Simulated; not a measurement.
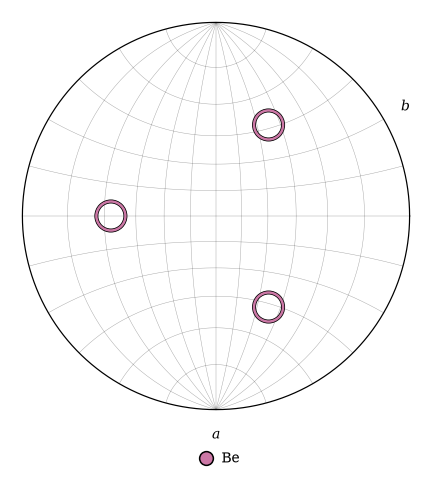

For BeH₂, the input geometry of an electronic-structure calculation (not necessarily at equilibrium); the starting structure was generated, so it need not be a known form of this composition: directions from one hydrogen atom at (1/3, 2/3, 0.175) to its bonded neighbours, in stereographic projection down c (filled: above the plane of the page or in it, open: below). The drawing is computed from the coordinates (standard cell, symmetry found to 0.002 Å).

Neighbours are counted up to 1.67 Å for Be.

```yaml
crystal:
  lattice:
    - [2.32376, 0.00000, 0.00000]
    - [-1.16188, 2.01243, 0.00000]
    - [0.00000, 0.00000, 4.97970]
  atoms:
    - { symbol: Be, position: [0.00000, 0.00000, 0.00000] }
    - { symbol: H, position: [0.33333, 0.66667, 0.17497] }
    - { symbol: H, position: [0.66667, 0.33333, 0.82503] }
```

**How many neighbours are there, and at what angles?**

3: 3 Be at 1.60 Å. Angles between bonds: 93° (3×).

**What is the site's symmetry in the crystal?**

Point group 3m (C3v), order 6: one threefold axis, three mirror planes. In No. 164, P-3m1 this is Wyckoff position 2d.

Time and hardware: the calculation behind this (3 atoms in its input) needed 14 s (wall time) on one thread of Arm Neoverse V1. Launch command: `dft run input.yaml --threads 1 --pin off --max-ram 3072MiB --backend cpu --events-out ev --progress --plain --runs-dir out`. The host was shared, so the time is rough. The program was a development build.
